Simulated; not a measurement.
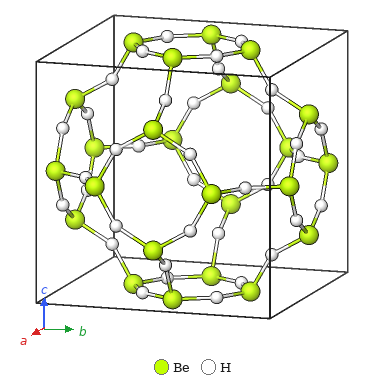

System: BeH₂, space group Im-3m (No. 229) (cell built by us, not taken from a database). The picture shows the conventional cell.

The given structure:
```
Be H
1.0
    -3.86024    3.86024    3.86024
     3.86024   -3.86024    3.86024
     3.86024    3.86024   -3.86024
Be H
6 12
Direct
  0.50000 0.75000 0.25000
  0.75000 0.25000 0.50000
  0.75000 0.50000 0.25000
  0.50000 0.25000 0.75000
  0.25000 0.75000 0.50000
  0.25000 0.50000 0.75000
  0.65866 0.00000 0.34134
  0.65866 0.65866 0.31732
  0.34134 0.68268 0.34134
  0.34134 0.65866 0.00000
  0.68268 0.34134 0.34134
  0.65866 0.31732 0.65866
  0.00000 0.34134 0.65866
  0.65866 0.34134 0.00000
  0.00000 0.65866 0.34134
  0.34134 0.00000 0.65866
  0.34134 0.34134 0.68268
  0.31732 0.65866 0.65866
```

Method: infrared-active and silent optical phonons at the zone centre of an insulator with atoms at rest in the given cell, intensity summed over the level, zero macroscopic field, imaginary frequencies are negative; PAW. Level: PBE, no spin polarisation.

wave cutoff 420 eV; k mesh 4×4×4; occupations fixed; pressure 0 GPa.

Describe the result: the infrared spectrum of the zone-centre phonons.

Seven modes are imaginary, the softest at 306.1i cm⁻¹, so the structure is dynamically unstable. The strongest infrared line is at 2137.8 cm⁻¹, followed by 870.8 (16 % of it) and 484.3 (9 % of it).

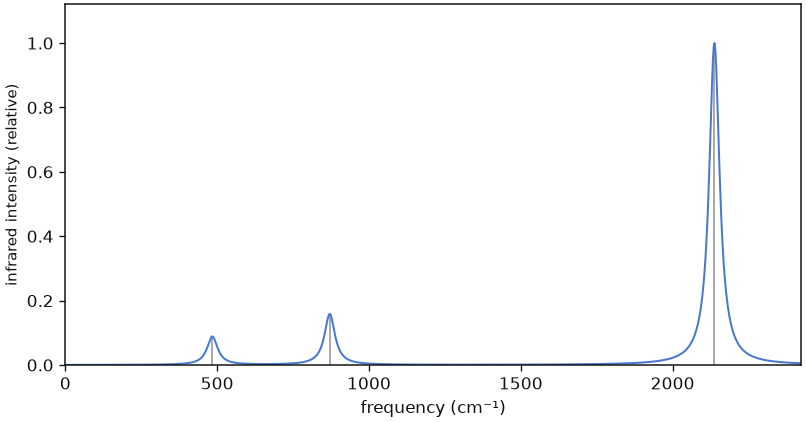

Lines are broadened by Lorentzians of 42 cm⁻¹ full width; the spectrum is scaled to its strongest line. These are zero-field (TO) frequencies; inactive modes don't show. Modes with imaginary frequency are left out of the spectrum.

The PBE phonon run behind this took 2.5 min of wall time on one thread of Arm Neoverse V1, with a peak memory of 1.1 GiB. Launch command: `dft run input.yaml --threads 1 --pin off --max-ram 2048MiB --backend cpu --events-out ev --progress --plain --runs-dir out`. The host was shared, and the program was a development build.
